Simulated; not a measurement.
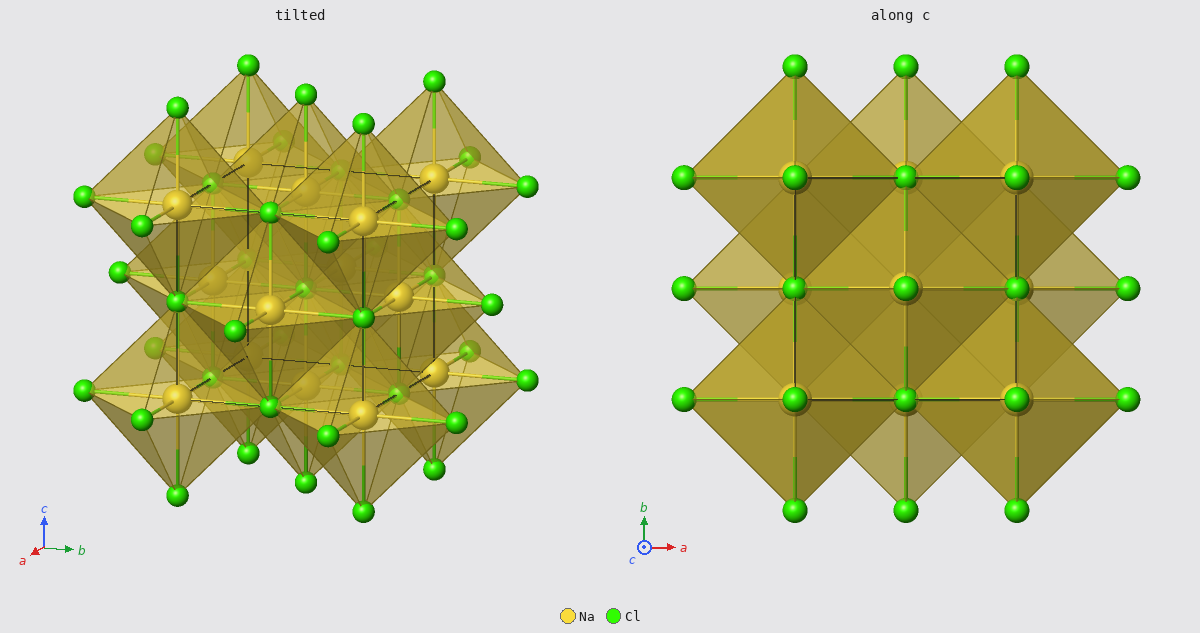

An orthographic polyhedral view of the structure, slightly off an axis and along the c axis. Atoms at the boundary of the conventional unit cell (the box) are drawn once for each face, edge or corner they touch. Some atoms of the next cells are drawn as well.

NaCl, rock salt (NaCl type), space group Fm-3m (No. 225), a = 5.549 Å, b = 5.549 Å, c = 5.549 Å, α = 90.00°, β = 90.00°, γ = 90.00°. Origin of the cell: a structure type filled with these elements by a generator (whether the compound takes this form wasn't checked). The cell was then strained or its atoms displaced on purpose. A calculation with the program used it as input.

This one geometry was computed with an electronic-structure code (DFT, plane waves, PAW) at three levels of theory: PBE, HSE06 and r2SCAN. It was relaxed with r2SCAN and then strained.

> How does the band gap change with the level of theory?

PBE: a gap of 5.30 eV, direct; r2SCAN: a gap of 6.11 eV, direct; HSE06: a gap of 6.69 eV, direct.

> Collect the results in a table.

| level | cutoff (eV) | k-mesh of the run's cell | gap (eV) | pressure (GPa) |
| --- | --- | --- | --- | --- |
| PBE | 420 | 8×8×8 | 5.30 | 2.2 |
| HSE06 | 420 | 6×6×6 | 6.69 | 1.6 |
| r2SCAN | 500 | 8×8×8 | 6.11 | 0.9 |

Gaps are taken on the k-mesh, the band path or extra points of each run.

Wall-clock times with 2 atoms in the input: PBE single point, 0.54 s on 2 threads; r2SCAN single point, 1.2 s on 2 threads; HSE06 single point, 23 s on one NVIDIA H100 GPU, with 2 threads. They ran on 2 threads of AMD EPYC 7R13 (Zen 3), plus one NVIDIA H100 GPU for one of the runs. This isn't a like-for-like benchmark. The hosts were shared, and the program was a development build.
